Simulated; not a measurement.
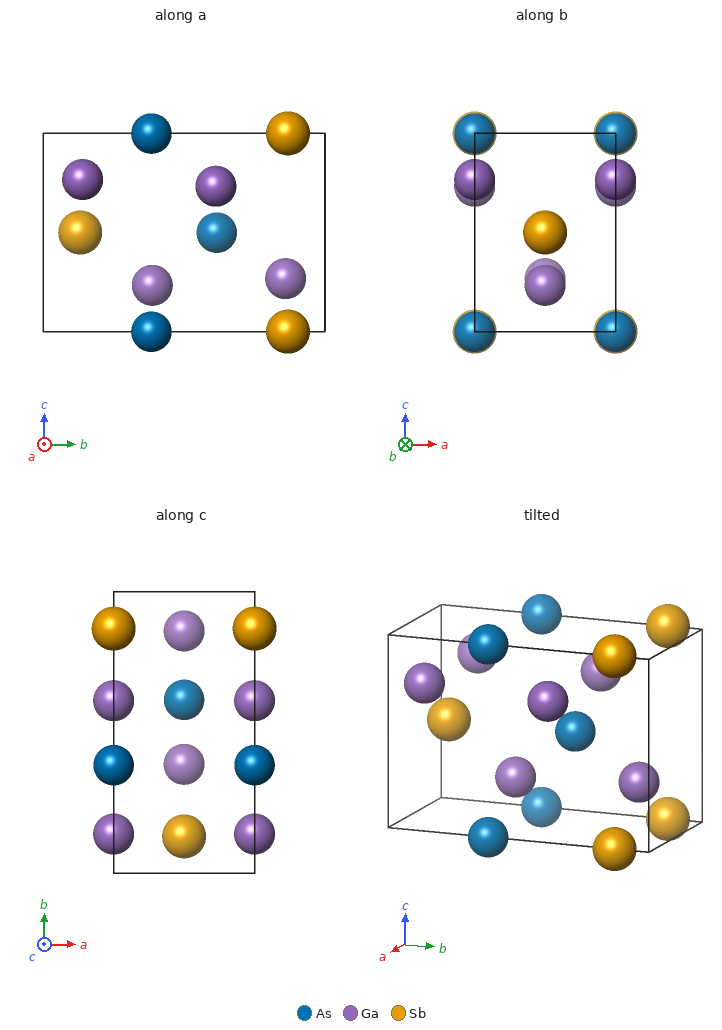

An orthographic spheres-only view of the structure, along the a axis, along the b axis, along the c axis and slightly off an axis. The parallelepiped is the conventional unit cell.

Lattice parameters: a = 4.1800 Å, b = 8.3557 Å, c = 5.8792 Å, α = 90.000°, β = 90.000°, γ = 90.000°.

### Express the structure as a CIF in P1 with every atom of the cell, with free fractional coordinates to two decimals.

```cif
data_structure
_symmetry_space_group_name_H-M 'P 1'
_symmetry_Int_Tables_number 1
_cell_length_a 4.1800
_cell_length_b 8.3557
_cell_length_c 5.8792
_cell_angle_alpha 90.000
_cell_angle_beta 90.000
_cell_angle_gamma 90.000
_cell_volume 205.34
loop_
_atom_site_label
_atom_site_type_symbol
_atom_site_fract_x
_atom_site_fract_y
_atom_site_fract_z
_atom_site_occupancy
As1 As 0.00 0.38 0.00 1
Ga1 Ga 0.50 0.39 0.23 1
As2 As 0.50 0.62 0.50 1
Ga2 Ga 0.00 0.61 0.73 1
Sb1 Sb 0.00 0.87 0.00 1
Ga3 Ga 0.50 0.86 0.27 1
Sb2 Sb 0.50 0.13 0.50 1
Ga4 Ga 0.00 0.14 0.77 1
```

Origin of the cell: a structure type filled with these elements by a generator (whether the compound takes this form wasn't checked). Earlier steps of the study, as a rule a relaxation of our own, may have changed the cell and positions, so they can lie some per cent off the listed ones. A calculation with the program used it as input.
